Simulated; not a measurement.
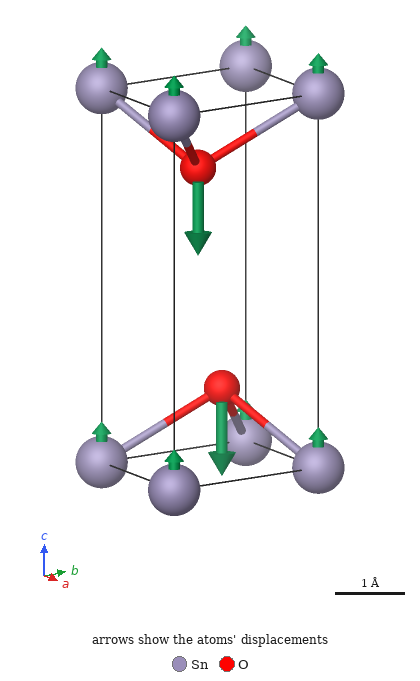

One vibrational mode of solid SnO$_{2}$ (a generated structure) at the zone centre. The green arrows are the displacements of the atoms (eigenvector over the root of the mass), of arbitrary overall length and sign. Style: ball-and-stick. Shown: the cell of the calculation, slightly off an axis.

Method: DFT PBE, scalar-relativistic, plane waves, PAW.

The input:
```yaml
crystal:
  lattice:
    - [3.227973943, 0.0, 0.0]
    - [-1.6139869715, 2.7955074374, 0.0]
    - [0.0, 0.0, 5.5218884733]
  atoms:
    - { symbol: Sn, position: [0.0, 0.0, 0.0] }
    - { symbol: O, position: [0.3333333333, 0.6666666667, 0.1832040066] }
    - { symbol: O, position: [0.6666666667, 0.3333333333, 0.8167959934] }
basis:
  ecutwfc: 420
kpoints:
  mp_grid: { grid: [12, 12, 6] }
hamiltonian:
  xc: pbe
scf:
  occupations: { method: fixed }
output:
  eigenvalues: true
phonons:
  method: dfpt
  dielectric: true
  rigid_motions: translations
  eigenvectors: true
  qmesh: [3, 3, 1]
  temperatures: { t_max: 1000, t_step: 100 }
  qpath:
    path:
      - [[0.0, 0.0, 0.0], [0.5, 0.0, 0.0], [0.33333333, 0.33333333, 0.0], [0.0, 0.0, 0.0], [0.0, 0.0, 0.5], [0.5, 0.0, 0.5], [0.33333333, 0.33333333, 0.5], [0.0, 0.0, 0.5]]
      - [[0.5, 0.0, 0.5], [0.5, 0.0, 0.0]]
      - [[0.33333333, 0.33333333, 0.5], [0.33333333, 0.33333333, 0.0]]
    npoints: 8
```

Run as
```bash
dft run input.yaml --threads 1 --pin off --max-ram 2560MiB --backend cpu --events-out ev --progress --plain --runs-dir out
```

Frequencies are those without the non-analytic (LO–TO) term.

Q: Give the symmetry, activity and frequency of this mode.

A: This is the A₂u mode at 478 cm⁻¹, the highest optical level, infrared-active by symmetry. The O sublattice moves against the Sn sublattice, along c; the kinetic energy is shared as O 79 %, Sn 21 %. Its infrared intensity is 2.3 (D/Å)²/amu.

Limits of the set-up: without a dispersion correction the spacing of layers or molecules that only dispersion holds together is unreliable.

A run of the PBE phonon calculation behind this needed 7.8 min on one thread of Arm Neoverse V2, with a peak memory of 1.3 GiB. The host was shared with other jobs. The program was a development build.
